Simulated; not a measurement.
# Dielectric response of Ga2O3 (0001) films, part 2 of 5

How well do thin corundum Ga2O3 (0001) films screen a perpendicular field?

Plane-wave DFT, PBEsol, built-in PAW.

So far. Step 2 (Relaxation, 15 atoms, units 3): The gap is 3.17 eV, with the valence edge 7.17 eV and the conduction edge 4.00 eV under the upper vacuum level.

## Step 3: Atoms held, 15 atoms, units 3, field 0.1 V/Å

A sawtooth potential applies the field, turning back in the middle of the vacuum. With the dipole correction the typed value is the field outside the slab. The induced dipole is small, so the SCF threshold is tight.

Contents of input.yaml:

```yaml
crystal:
  lattice:
    - [4.9799999995, 0.0, 0.0]
    - [-2.4899999998, 4.3128065104, 0.0]
    - [0.0, 0.0, 24.1330333333]
  atoms:
    - { symbol: Ga, position: [0.6666666667, 0.3333333333, 0.4076742438] }
    - { symbol: O, position: [0.3035437092, -0.0170133528, 0.4063325313] }
    - { symbol: O, position: [0.0170133528, 0.320557062, 0.4063325313] }
    - { symbol: O, position: [0.679442938, 0.6964562908, 0.4063325313] }
    - { symbol: Ga, position: [0.3333333333, 0.6666666667, 0.4437583121] }
    - { symbol: Ga, position: [0.0, 0.0, 0.4561944279] }
    - { symbol: O, position: [0.0159125913, 0.666666224, 0.4999998531] }
    - { symbol: O, position: [0.333333776, 0.3492463672, 0.4999998531] }
    - { symbol: O, position: [0.6507536328, 0.9840874087, 0.4999998531] }
    - { symbol: Ga, position: [0.6666666667, 0.3333333333, 0.5438056445] }
    - { symbol: Ga, position: [0.3333333333, 0.6666666667, 0.5562417328] }
    - { symbol: O, position: [0.987223759, 0.3503466439, 0.5936673961] }
    - { symbol: O, position: [0.6496533561, 0.6368771151, 0.5936673961] }
    - { symbol: O, position: [0.3631228849, 0.012776241, 0.5936673961] }
    - { symbol: Ga, position: [0.0, 0.0, 0.5923262974] }
kpoints:
  mp_grid: { grid: [6, 6, 1] }
hamiltonian:
  xc: pbesol
scf:
  occupations: { method: fixed }
  convergence: { dr2_threshold: 1.0e-10 }
efield:
  axis: 3
  dipole_correction: true
  ramp_position: 0.97
  ramp_width: 0.06
  amplitude: 0.1
output:
  write_potential: true
  write_density: true
  volumetric_format: npy
```

On the command line:

```sh
$ dft run input.yaml --threads 4 --pin off --max-ram 8192MiB --backend cpu --events-out ev --progress --plain --runs-dir out
```

Numbers of over 12 decimals in the logs are rounded to 6 here.

Output:

```text
[...]
Crystal: 15 atoms, lattice volume = 518.324 Å³
Basis set: ecut = 420 eV, 10131 PW (Γ)
Bands: 81, of which v1, the nominal top of the filled ones, is band 66 counted from 1 (65 counted from 0)
Symmetry: 3 space group operations
k-points: 8 of 36 (time reversal used)
[...]
SCF iter   1: F=—  HF=-27522.001363 eV  |F-HF|=—  |Δ(HF+E_count)|=         —  Δρ=9.00e-2  dr2=4.10e1  ethr=3.10e-3  p=0.083 e·Å  D=2.91e-2 V/Å  ΔV_dip=-0.70 eV  dr2_dipole=9.31e-4  V_vac-E_F(+/−)=12.45/11.03 eV  ⟨swp⟩=5.0  Hψ=2525  notcnv=0  defer=92
[...]
SCF iter  14: F=-27509.799602 eV  HF=-27509.799602 eV  |F-HF|=5.46e-11  |Δ(HF+E_count)|=  1.78e-10  Δρ=1.43e-7  dr2=4.61e-11  ethr=1.00e-12  p=0.063 e·Å  D=2.20e-2 V/Å  ΔV_dip=-0.53 eV  dr2_dipole=2.17e-15  V_vac-E_F(+/−)=7.98/6.39 eV  ⟨swp⟩=3.0  Hψ=1353  notcnv=0
SCF 1 converged in 14 iterations: F = -27509.799602 eV  dr2 = 4.61e-11
[...]
SCF converged after 14 iterations
[...]
Free energy (F): -27509.799602 eV
[...]
Internal energy: -27509.799602 eV  (E = F + TS)
E sigma→0 (E₀):  -27509.799602 eV
Fermi energy:    -2.680417 eV
Dipole field:    D = 0.022040 V/Å  (p = 0.063132 e·Å, saw-weighted, corrected)
Work function:   not extracted (applied field tilts the vacuum); planar V_es + V_field profile in the machine report
[...]
--- Band table (eV; the first three rows and the last of 8) ---
  k-point 0: bands = [... 62 lower, -2.8029, -2.8029, -2.7102, -2.7102, 0.4835, 1.8954, 3.4297, 3.8836, ... 11 higher]
  k-point 1: bands = [... 62 lower, -2.9300, -2.8757, -2.7941, -2.7483, 1.0986, 2.2289, 3.6063, 4.0097, ... 11 higher]
  k-point 2: bands = [... 62 lower, -3.0969, -2.9700, -2.8896, -2.8483, 2.2425, 2.7936, 3.7988, 3.9016, ... 11 higher]
  k-point 7: bands = [... 62 lower, -3.0928, -2.8543, -2.8538, -2.8278, 2.9525, 3.0938, 3.7824, 3.8276, ... 11 higher]
```

It took 18 s on 4 threads of Arm Neoverse V1, shared host; peak memory 1.2 GiB; 65 s of CPU time.

Reading the cycles: dr2 is the Hartree energy of the density residual (eV), the measure of convergence; HF is the Harris–Foulkes estimate of the energy, which meets the free energy F at convergence.

Numbers from this step:

```
gap on the k-mesh       : 3.164 eV
dipole along the normal : 0.06313 e·Å
```

The dipole is 0.0631 e·Å, and the gap on the mesh 3.164 eV.

## Step 4: Single point, 15 atoms, units 3, field -0.1 V/Å

input.yaml: that of step 3 with these lines changed.

```diff
@@ -33,3 +33,3 @@
   ramp_width: 0.06
-  amplitude: 0.1
+  amplitude: -0.1
 output:
```

Output:

```text
[...]
Crystal: 15 atoms, lattice volume = 518.324 Å³
Basis set: ecut = 420 eV, 10131 PW (Γ)
Bands: 81, of which v1, the nominal top of the filled ones, is band 66 counted from 1 (65 counted from 0)
Symmetry: 3 space group operations
k-points: 8 of 36 (time reversal used)
[...]
k-point 0: bands = [... 62 lower, -2.8029, -2.8029, -2.7102, -2.7102, 0.4835, 1.8954, 3.4296, 3.8836, ... 11 higher]
  k-point 1: bands = [... 62 lower, -2.9300, -2.8757, -2.7941, -2.7483, 1.0986, 2.2289, 3.6063, 4.0097, ... 11 higher]
  k-point 2: bands = [... 62 lower, -3.0969, -2.9700, -2.8896, -2.8483, 2.2425, 2.7936, 3.7988, 3.9017, ... 11 higher]
  k-point 7: bands = [... 62 lower, -3.0928, -2.8543, -2.8538, -2.8277, 2.9524, 3.0939, 3.7824, 3.8276, ... 11 higher]
[key lines of the parts left out:]
SCF converged after 14 iterations
Free energy (F): -27509.799599 eV
Fermi energy:    -2.680406 eV
Dipole field:    D = -0.022028 V/Å  (p = -0.063097 e·Å, saw-weighted, corrected)
```

Run time: 18 s. Hardware: 4 threads; peak memory 1.2 GiB.

The dipole is -0.0631 e·Å, and the gap on the mesh 3.164 eV.

## Step 5: Response with the atoms held, 15 atoms, units 3

This step: plane-wave DFT, PBEsol, built-in PAW; response to a field along the normal, atoms held.

The two fields give this film's response with the atoms held: the electronic part.

This step gave:

```
equivalent conductor thickness p/(ε₀AE) : 5.317 Å
distance between the outer atoms        : 4.521 Å
thickness                               : 6.715 Å
```

Local field over the applied field, running mean. From the potentials at -0.1 and 0.1 V/Å; running mean over 2.238 Å, taken twice. Table of local field over applied field by z:

```
z (Å)  local field over applied field
    5                           1.000
    6                           0.996
    7                           0.959
    8                           0.804
    9                           0.529
   10                           0.296
   11                           0.210
   12                           0.201
   13                           0.207
   14                           0.276
   15                           0.491
   16                           0.773
   17                           0.947
   18                           0.994
   19                           1.000
```

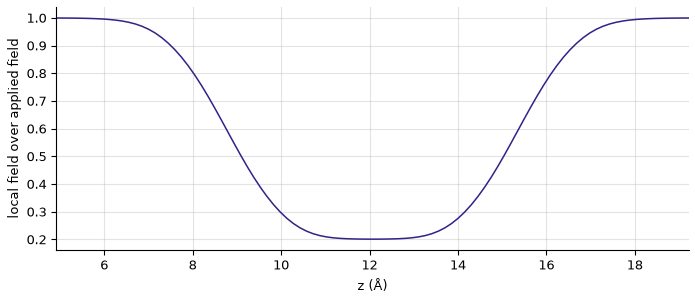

Local field over applied field against z.

The induced electron density oscillates, so the rows of the table below give means over windows of 1 Å about each position, cut where the curve ends. Its maxima inside the range that stand out by 2 % of the span (Å: e/Å³ per V/Å): 9.1: 0.00400, 10.0: 0.00131, 11.5: 0.00158, 12.2: 5.3e-4, 13.6: 0.00164, 14.4: -2.1e-4. Its minima: 9.7: 2.1e-4, 10.6: -0.00163, 11.9: -5.3e-4, 12.7: -0.00158, 14.2: -0.00130, 15.0: -0.00400.

Electrons, planar mean, per unit field. Table of induced electron density by z; means over each step:

| z (Å) | induced electron density (e/Å³ per V/Å) |
| --- | --- |
| 5 | 9.3e-7 |
| 6 | 9.1e-6 |
| 7 | 1.1e-4 |
| 8 | 0.00104 |
| 9 | 0.00314 |
| 10 | 1.6e-4 |
| 11 | 1.3e-5 |
| 12 | 1.6e-4 |
| 13 | -3.8e-4 |
| 14 | 1.4e-4 |
| 15 | -0.00289 |
| 16 | -0.00135 |
| 17 | -1.5e-4 |
| 18 | -1.3e-5 |
| 19 | -1.2e-6 |

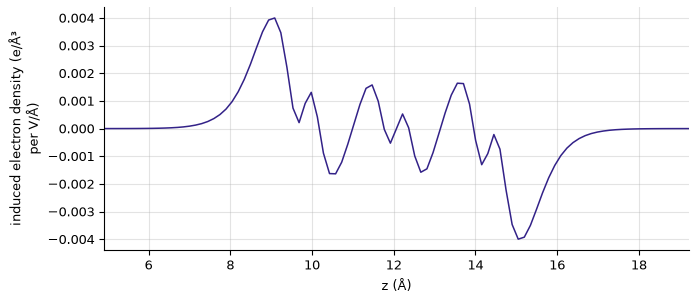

Induced electron density, plotted against z.

By hand: between -0.1 and 0.1 V/Å the dipole changes by 0.1262 e·Å, a slope of 0.6311 e·Å²/V. A perfect conductor of thickness t has p = ε₀AEt, so t = 180.95 × 0.6311 / 21.478 = 5.32 Å (e/ε₀ = 180.95 V·Å, A in Å²).

The induced dipole is that of a conductor 5.32 Å thick.

## Step 6: Relaxing in the field, 15 atoms, field 0.05 V/Å

This step: plane-wave DFT, PBEsol, built-in PAW.

Now the atoms may follow the field. A weak field makes forces of meV/Å to tens of meV/Å, so the force tolerance is set well below the usual one.

input.yaml: that of step 4 with these lines changed.

```diff
@@ -33,3 +33,6 @@
   ramp_width: 0.06
-  amplitude: -0.1
+  amplitude: 0.05
+relax:
+  f_tol: 0.0006
+  max_steps: 70
 output:
```

Output:

```text
[...]
Crystal: 15 atoms, lattice volume = 518.324 Å³
Basis set: ecut = 420 eV, 10131 PW (Γ), exchange–correlation on 72×72×324 points (8 copies of the dense FFT grid, shifted against one another)
Bands: 81, of which v1, the nominal top of the filled ones, is band 66 counted from 1 (65 counted from 0)
Symmetry: 3 space group operations
k-points: 8 of 36 (time reversal used)
[...]
SCF iter   1: F=—  HF=-27522.001805 eV  |F-HF|=—  |Δ(HF+E_count)|=         —  Δρ=9.00e-2  dr2=4.10e1  ethr=3.10e-3  p=0.042 e·Å  D=1.45e-2 V/Å  ΔV_dip=-0.35 eV  dr2_dipole=2.31e-4  V_vac-E_F(+/−)=12.09/11.34 eV  ⟨swp⟩=5.0  Hψ=2404  notcnv=0  defer=93
[...]
SCF iter  14: F=-27509.797162 eV  HF=-27509.797162 eV  |F-HF|=2.18e-10  |Δ(HF+E_count)|=  1.56e-10  Δρ=1.31e-7  dr2=3.57e-11  ethr=1.00e-12  p=0.032 e·Å  D=1.10e-2 V/Å  ΔV_dip=-0.27 eV  dr2_dipole=1.58e-14  V_vac-E_F(+/−)=7.57/6.74 eV  ⟨swp⟩=7.0  Hψ=3842  notcnv=0
SCF 1 converged in 14 iterations: F = -27509.797162 eV  dr2 = 3.57e-11
[...]
relax step   1: F+E_penalty+E_count = -27509.79716189 eV  Δ(F+E_penalty+E_count) = +0.000e0 eV  max|allowed force component| = 3.496e-2 eV/Å  Δτ_max = 0.0000 Å  (14 SCF iters, accepted)
[...]
SCF iter   9: F=-27509.797440 eV  HF=-27509.797440 eV  |F-HF|=2.04e-10  |Δ(HF+E_count)|=  4.37e-11  Δρ=7.99e-8  dr2=2.33e-11  ethr=1.00e-12  p=0.041 e·Å  D=1.44e-2 V/Å  ΔV_dip=-0.35 eV  dr2_dipole=1.55e-12  V_vac-E_F(+/−)=7.53/6.78 eV  ⟨swp⟩=7.8  Hψ=3713  notcnv=0
SCF 2 converged in 9 iterations: F = -27509.797440 eV  dr2 = 2.33e-11
relax step   2: F+E_penalty+E_count = -27509.79743997 eV  Δ(F+E_penalty+E_count) = -2.781e-4 eV  max|allowed force component| = 6.444e-3 eV/Å  Δτ_max = 0.0056 Å  (9 SCF iters, accepted)
SCF iter   1: F=—  HF=-27509.797409 eV  |F-HF|=—  |Δ(HF+E_count)|=         —  Δρ=8.38e-5  dr2=3.92e-5  ethr=3.58e-7  p=0.041 e·Å  D=1.44e-2 V/Å  ΔV_dip=-0.35 eV  dr2_dipole=9.06e-6  V_vac-E_F(+/−)=7.53/6.78 eV  ⟨swp⟩=2.1  Hψ=1331  notcnv=0  defer=104
[...]
SCF iter   7: F=-27509.797463 eV  HF=-27509.797463 eV  |F-HF|=2.22e-10  |Δ(HF+E_count)|=  1.71e-10  Δρ=1.77e-7  dr2=7.57e-11  ethr=1.00e-12  p=0.043 e·Å  D=1.52e-2 V/Å  ΔV_dip=-0.37 eV  dr2_dipole=1.47e-12  V_vac-E_F(+/−)=7.52/6.79 eV  ⟨swp⟩=6.5  Hψ=4398  notcnv=0
SCF 3 converged in 7 iterations: F = -27509.797463 eV  dr2 = 7.57e-11
relax step   3: F+E_penalty+E_count = -27509.79746350 eV  Δ(F+E_penalty+E_count) = -2.353e-5 eV  max|allowed force component| = 9.101e-3 eV/Å  Δτ_max = 0.0012 Å  (7 SCF iters, accepted)
[...]
relax step   4: F+E_penalty+E_count = -27509.79747190 eV  Δ(F+E_penalty+E_count) = -8.403e-6 eV  max|allowed force component| = 8.145e-3 eV/Å  Δτ_max = 0.0008 Å  (7 SCF iters, accepted)
[...]
relax step   5: F+E_penalty+E_count = -27509.79747762 eV  Δ(F+E_penalty+E_count) = -5.716e-6 eV  max|allowed force component| = 3.381e-3 eV/Å  Δτ_max = 0.0008 Å  (7 SCF iters, accepted)
[...]
relax step   6: F+E_penalty+E_count = -27509.79747900 eV  Δ(F+E_penalty+E_count) = -1.383e-6 eV  max|allowed force component| = 1.262e-3 eV/Å  Δτ_max = 0.0003 Å  (6 SCF iters, accepted)
[...]
relax step   7: F+E_penalty+E_count = -27509.79746733 eV  Δ(F+E_penalty+E_count) = +1.167e-5 eV  max|allowed force component| = 6.966e-3 eV/Å  Δτ_max = 0.0018 Å  (8 SCF iters, rejected (line search))
[...]
relax step   8: F+E_penalty+E_count = -27509.79747928 eV  Δ(F+E_penalty+E_count) = -2.802e-7 eV  max|allowed force component| = 6.281e-4 eV/Å  Δτ_max = 0.0002 Å  (8 SCF iters, accepted)
SCF iter   1: F=—  HF=-27509.797479 eV  |F-HF|=—  |Δ(HF+E_count)|=         —  Δρ=6.27e-6  dr2=1.05e-7  ethr=1.07e-9  p=0.044 e·Å  D=1.55e-2 V/Å  ΔV_dip=-0.37 eV  dr2_dipole=2.00e-9  V_vac-E_F(+/−)=7.52/6.79 eV  ⟨swp⟩=3.0  Hψ=1783  notcnv=0  defer=104
[...]
SCF iter   5: F=-27509.797479 eV  HF=-27509.797479 eV  |F-HF|=6.91e-11  |Δ(HF+E_count)|=  2.51e-10  Δρ=1.06e-7  dr2=4.21e-11  ethr=1.00e-12  p=0.044 e·Å  D=1.55e-2 V/Å  ΔV_dip=-0.37 eV  dr2_dipole=2.32e-15  V_vac-E_F(+/−)=7.52/6.79 eV  ⟨swp⟩=8.0  Hψ=4111  notcnv=0
SCF 9 converged in 5 iterations: F = -27509.797479 eV  dr2 = 4.21e-11
relax step   9: F+E_penalty+E_count = -27509.79747931 eV  Δ(F+E_penalty+E_count) = -2.556e-8 eV  max|allowed force component| = 3.919e-4 eV/Å  Δτ_max = 0.0001 Å  (5 SCF iters, accepted)
NSCF: frozen V_eff on 8 k-points
the band table was solved once a step of the walk had ended and its energy, with any forces and stress, was formed, with the checks that follow a solve (4113 applications of the Hamiltonian). They found nothing against the state; the energy, forces and stress were not computed again (output.eigenvalues in the input reference)
[...]
SCF converged after 5 iterations
[...]
Free energy (F): -27509.797479 eV
[...]
Internal energy: -27509.797479 eV  (E = F + TS)
E sigma→0 (E₀):  -27509.797479 eV
Fermi energy:    -2.683062 eV
Dipole field:    D = 0.015451 V/Å  (p = 0.044257 e·Å, saw-weighted, corrected)
Work function:   not extracted (applied field tilts the vacuum); planar V_es + V_field profile in the machine report
[...]
--- Forces (eV/Å), atoms counted from 1 ---
  atom   1  Ga     0.00000000     0.00000000    -0.00007432
  atom   2  O     -0.00006337    -0.00026618     0.00007258
  atom   3  O      0.00026220     0.00007821     0.00007258
  atom   4  O     -0.00019883     0.00018797     0.00007258
  atom   5  Ga     0.00000000    -0.00000000    -0.00032089
  atom   6  Ga     0.00000000     0.00000000    -0.00039195
  atom   7  O     -0.00004882     0.00000884    -0.00010954
  atom   8  O      0.00001676    -0.00004670    -0.00010954
  atom   9  O      0.00003206     0.00003786    -0.00010954
  atom  10  Ga     0.00000000    -0.00000000     0.00028809
  atom  11  Ga    -0.00000000     0.00000000     0.00037978
  atom  12  O     -0.00008337    -0.00003872     0.00001384
  atom  13  O      0.00007522    -0.00005283     0.00001384
  atom  14  O      0.00000815     0.00009156     0.00001384
  atom  15  Ga     0.00000000    -0.00000000     0.00018777
  max |Σ_I F_I| component: 8.74e-7 eV/Å
--- Band table (eV; the first three rows and the last of 8) ---
  k-point 0: bands = [... 62 lower, -2.7993, -2.7993, -2.7228, -2.7228, 0.4857, 1.8967, 3.4427, 3.9392, ... 11 higher]
  k-point 1: bands = [... 62 lower, -2.9303, -2.8712, -2.7929, -2.7588, 1.1017, 2.2300, 3.6198, 4.0165, ... 11 higher]
  k-point 2: bands = [... 62 lower, -3.0979, -2.9706, -2.8892, -2.8528, 2.2496, 2.7914, 3.8086, 3.8938, ... 11 higher]
  k-point 7: bands = [... 62 lower, -3.1018, -2.8552, -2.8446, -2.8392, 3.0006, 3.0490, 3.7947, 3.8163, ... 11 higher]
--- Relaxed structure (9 steps of the walk, 8 accepted, 0 SCFs on fresh bases) ---
  F+E_penalty+E_count = -27509.79747931 eV   max|allowed force component| = 3.919e-4 eV/Å
  atoms:
    - { symbol: Ga, position: [0.666667, 0.333333, 0.408030] }
    - { symbol: O, position: [0.303482, -0.016950, 0.406292] }
    - { symbol: O, position: [0.016950, 0.320432, 0.406292] }
    - { symbol: O, position: [0.679568, 0.696518, 0.406292] }
    - { symbol: Ga, position: [0.333333, 0.666667, 0.443654] }
[...]
- { symbol: O, position: [0.015748, 0.666316, 0.499915] }
    - { symbol: O, position: [0.333684, 0.349432, 0.499915] }
    - { symbol: O, position: [0.650568, 0.984252, 0.499915] }
    - { symbol: Ga, position: [0.666667, 0.333333, 0.543817] }
    - { symbol: Ga, position: [0.333333, 0.666667, 0.556144] }
    - { symbol: O, position: [0.987349, 0.350396, 0.593622] }
    - { symbol: O, position: [0.649604, 0.636953, 0.593622] }
    - { symbol: O, position: [0.363047, 0.012651, 0.593622] }
[...]
```

Wall time 75 s (4 threads); peak memory 1.2 GiB; 4.7 min of CPU time.

Step by step:

```csv
step,energy less that of the first step (eV),largest force component (eV/Å)
1,0.0000,0.0350
2,-0.0003,0.0064
3,-0.0003,0.0091
4,-0.0003,0.0081
5,-0.0003,0.0034
6,-0.0003,0.0013
7,-0.0003,0.0070
8,-0.0003,0.0006
9,-0.0003,0.0004
```

Relaxation step 7 was tried and not accepted.

The run keeps the 3 symmetry operations that it works with, so distortions that break them were not tested.

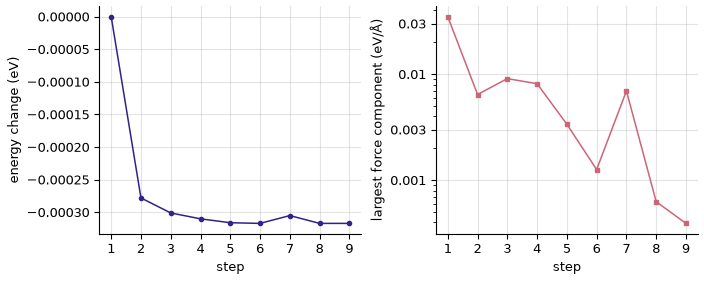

Energy and largest force along the relaxation.

Final coordinates:

```xyz
15
Lattice="4.9800 0.0000 0.0000 -2.4900 4.3128 0.0000 0.0000 0.0000 24.1330" Properties=species:S:1:pos:R:3
Ga    2.4900    1.4376    9.8470
O     1.5535   -0.0731    9.8051
O    -0.7135    1.3820    9.8051
O     1.6499    3.0039    9.8051
Ga    0.0000    2.8752   10.7067
Ga    0.0000    0.0000   11.0097
O    -1.5807    2.8737   12.0645
O     0.7917    1.5070   12.0645
O     0.7890    4.2449   12.0645
Ga    2.4900    1.4376   13.1240
Ga    0.0000    2.8752   13.4215
O     4.0445    1.5112   14.3259
O     1.6490    2.7471   14.3259
O     1.7765    0.0546   14.3259
Ga    0.0000    0.0000   14.3026
```

This step gave:

* gap on the k-mesh: 3.169 eV
* dipole along the normal: 0.04426 e·Å

The relaxation took 9 steps and lowered the energy by 3.2e-4 eV; the largest force on the free atoms ends at 3.9e-4 eV/Å.

The dipole is 0.0443 e·Å, and the gap on the mesh 3.169 eV.

## Step 7: Relaxing in the field, 15 atoms, field -0.05 V/Å

The opposite sign, again from the field-free geometry; the difference of the two cancels what relaxes without a field.

input.yaml: that of step 6 with these lines changed.

```diff
@@ -33,3 +33,3 @@
   ramp_width: 0.06
-  amplitude: 0.05
+  amplitude: -0.05
 relax:
```

Output:

```text
[...]
Crystal: 15 atoms, lattice volume = 518.324 Å³
Basis set: ecut = 420 eV, 10131 PW (Γ), exchange–correlation on 72×72×324 points (8 copies of the dense FFT grid, shifted against one another)
Bands: 81, of which v1, the nominal top of the filled ones, is band 66 counted from 1 (65 counted from 0)
Symmetry: 3 space group operations
k-points: 8 of 36 (time reversal used)
[...]
- { symbol: O, position: [0.332983, 0.349082, 0.500085] }
    - { symbol: O, position: [0.650918, 0.983901, 0.500085] }
    - { symbol: Ga, position: [0.666667, 0.333333, 0.543790] }
    - { symbol: Ga, position: [0.333333, 0.666667, 0.556346] }
    - { symbol: O, position: [0.987099, 0.350283, 0.593708] }
    - { symbol: O, position: [0.649717, 0.636816, 0.593708] }
    - { symbol: O, position: [0.363184, 0.012901, 0.593708] }
[...]
[key lines of the parts left out:]
SCF converged after 5 iterations
Free energy (F): -27509.797479 eV
Fermi energy:    -2.683063 eV
Dipole field:    D = -0.015450 V/Å  (p = -0.044256 e·Å, saw-weighted, corrected)
```

Wall time 75 s (4 threads); peak memory 1.2 GiB; 4.7 min of CPU time.

Relaxation path:

| step | energy less that of the first step (eV) | largest force component (eV/Å) |
| --- | --- | --- |
| 1 | 0.0000 | 0.0351 |
| 2 | -0.0003 | 0.0064 |
| 3 | -0.0003 | 0.0091 |
| 4 | -0.0003 | 0.0081 |
| 5 | -0.0003 | 0.0034 |
| 6 | -0.0003 | 0.0013 |
| 7 | -0.0003 | 0.0070 |
| 8 | -0.0003 | 0.0006 |
| 9 | -0.0003 | 0.0004 |

Relaxation step 7 was tried and not accepted.

The run keeps the 3 symmetry operations that it works with, so distortions that break them were not tested.

The relaxation took 9 steps and lowered the energy by 3.2e-4 eV; the largest force on the free atoms ends at 4.0e-4 eV/Å.

The dipole is -0.0443 e·Å, and the gap on the mesh 3.169 eV.

## Step 8: Response with the atoms relaxed, 15 atoms, units 3

This step: plane-wave DFT, PBEsol, built-in PAW; response to a field along the normal, atoms relaxed.

The two relaxed runs give the static response.

This step gave:

```yaml
equivalent_conductor_thickness_p_eps_0ae: 7.457 Å
```

Local field over the applied field, running mean. From the potentials at -0.05 and 0.05 V/Å; running mean over 2.238 Å, taken twice. Table of local field over applied field by z:

| z (Å) | local field over applied field |
| --- | --- |
| 6 | 0.998 |
| 8 | 0.713 |
| 10 | -0.206 |
| 12 | 0.329 |
| 14 | -0.199 |
| 16 | 0.651 |
| 18 | 0.998 |

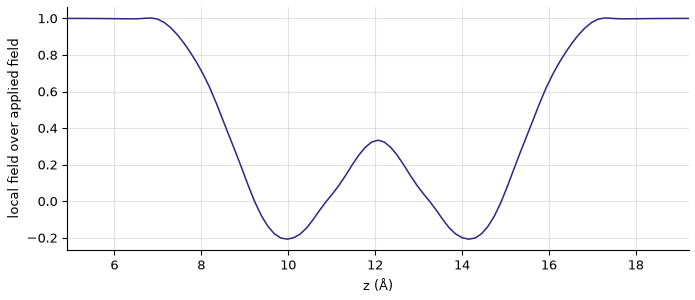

Local field over applied field against z.

The induced dipole is that of a conductor 7.46 Å thick.

(Continued in part 3 of 5.)

[Logs are printed without paths, hosts, clocks, repeated set-up lines and the standing remarks that a program may print on its own settings, such as how far it seeks lower states.]

[Hosts, paths, dates, database ids (printed as entryN), source tags and the programs' standing remarks are cut or masked in the printed files.]

[Maps of the electrostatic potential energy from the program leave out the sawtooth potential of an applied field or a dipole correction, so their vacuum need not be flat; planar profiles and work functions include it.]
